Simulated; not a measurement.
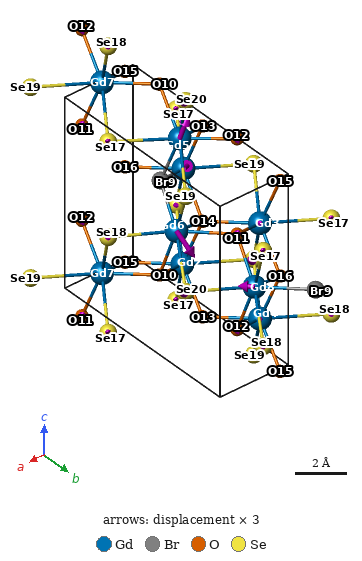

A relaxation of a defect cell of composition Gd$_{8}$Se$_{4}$BrO$_{7}$. The starting structure is drawn; purple arrows show the displacements, magnified 3 times.

Style: ball-and-stick. Shown: the cell of the calculation (origin shifted), slightly off an axis.

Atoms near the defect were shaken at random by about 0.05 Å in each direction, so part of the fall in energy undoes that.

Level of theory: DFT PBEsol+U, scalar-relativistic, plane waves, PAW. Set-up: plane-wave cutoff 420 eV; k-point mesh 2 × 2 × 2; occupations gaussian; smearing width 0.02 eV; U Gd 6.0 eV; collinear spin; atoms relaxed in a fixed cell; force threshold 0.03 eV/Å; at most 40 steps.

Q: What did the optimiser do to the structure, and how much energy did it gain?

A: The largest move is that of a Gd atom, 0.44 Å along [−1 2 −2]. By element the largest moves are Gd 0.44 Å, Se 0.16 Å, Br 0.09 Å, O 0.08 Å. The cell doesn't change. Near-neighbour distances that change, for instance: Gd–Gd 4.009 → 3.297 Å, Gd–Gd 3.873 → 3.297 Å, Gd–Gd 3.584 → 4.142 Å, Gd–Gd 3.796 → 3.297 Å. Bond angles that change, for instance: Gd–O–Gd 115.7° → 95.9°, Gd–O–Gd 113.1° → 95.9°, Gd–O–Gd 102.3° → 119.3°. The energy falls by 5.857 eV per cell of the calculation in 5 geometry steps. Largest force component: 10 eV/Å at the start, 0.017 eV/Å at the end.

Limits of the set-up: the periodic images lie only 6.8 Å apart, so the values are limited by the cell's size.

The PBEsol+U relaxation behind this (20 atoms in its input) took 1.7 min (wall time) on 8 threads of Arm Neoverse V2, with a peak memory of 2.9 GiB. Command: `dft run input.yaml --threads 8 --pin off --max-ram 14336MiB --backend cpu --events-out ev --progress --plain --runs-dir out`. The host was shared, so the time is rough. The program was a development build.
